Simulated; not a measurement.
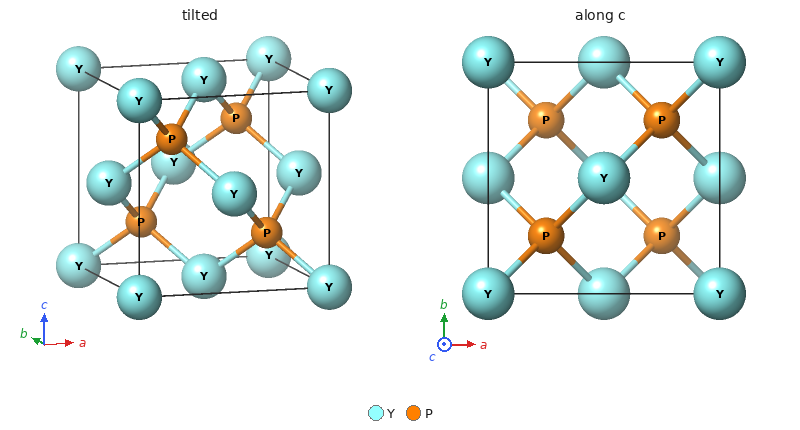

View slightly off an axis and along the c axis, drawn as a ball-and-stick model. The edges of the conventional unit cell are marked.

YP, zinc blende (sphalerite type), space group F-43m (No. 216), a = 6.290 Å, b = 6.290 Å, c = 6.290 Å, α = 90.00°, β = 90.00°, γ = 90.00°. The structure comes from a structure type filled with these elements by a generator (whether the compound takes this form wasn't checked). Earlier steps of the study, as a rule a relaxation of our own, may have changed the cell and positions, so they can lie some per cent off the listed ones. The program was used for an electronic-structure calculation on it.

This one geometry was computed with an electronic-structure code (DFT, plane waves, PAW) at six levels of theory: dielectric-dependent PBE0 (fraction 1/eps_inf of PBE), PBE0, r2SCAN, HSE06, PBE and Hartree-Fock. It was relaxed beforehand with r2SCAN.

Which level gives the highest pressure at this volume, and what does that say about its equilibrium volume?

Highest: Hartree-Fock (5.6 GPa), which points to the largest equilibrium volume. Lowest, with the smallest volume: dielectric-dependent PBE0 (fraction 1/eps_inf of PBE) (-0.2 GPa), PBE0 (-0.3 GPa), r2SCAN (0.0 GPa), HSE06 (-0.2 GPa) and PBE (0.0 GPa). Levels within 0.5 GPa of each other can't be told apart.

How does the band gap change with the level of theory?

PBE: a gap of 1.64 eV, direct; r2SCAN: a gap of 1.94 eV, direct; HSE06: a gap of 2.37 eV, direct; dielectric-dependent PBE0 (fraction 1/eps_inf of PBE): a gap of 2.44 eV, direct; PBE0: a gap of 3.06 eV, direct; Hartree-Fock: a gap of 7.88 eV, direct.

Collect the results in a table.

| level | cutoff (eV) | k-mesh of the run's cell | gap (eV) | pressure (GPa) |
| --- | --- | --- | --- | --- |
| dielectric-dependent PBE0 (fraction 1/eps_inf of PBE) | 420 | 6×6×6 | 2.44 | -0.2 |
| PBE0 | 420 | 6×6×6 | 3.06 | -0.3 |
| r2SCAN | 500 | 8×8×8 | 1.94 | 0.0 |
| HSE06 | 420 | 6×6×6 | 2.37 | -0.2 |
| PBE | 420 | 8×8×8 | 1.64 | 0.0 |
| Hartree-Fock | 420 | 6×6×6 | 7.88 | 5.6 |

Gaps are taken on the k-mesh or band path of each run.

Time and hardware: 6 timed runs behind this (inputs of 2 atoms) took 3.1 to 84 s of wall time each (median 72 s), on 2 threads of Arm Neoverse V1. For example: PBE band structure, 3.1 s; r2SCAN single point, 6.2 s; PBE0 single point, 71 s; HSE06 single point, 72 s. Launch command: `dft run input.yaml --threads 2 --pin off --max-ram 2211MiB --backend cpu --events-out ev --progress --plain --runs-dir out`. The times give a sense of scale, and aren't a controlled comparison. The hosts were shared, and the program was a development build.
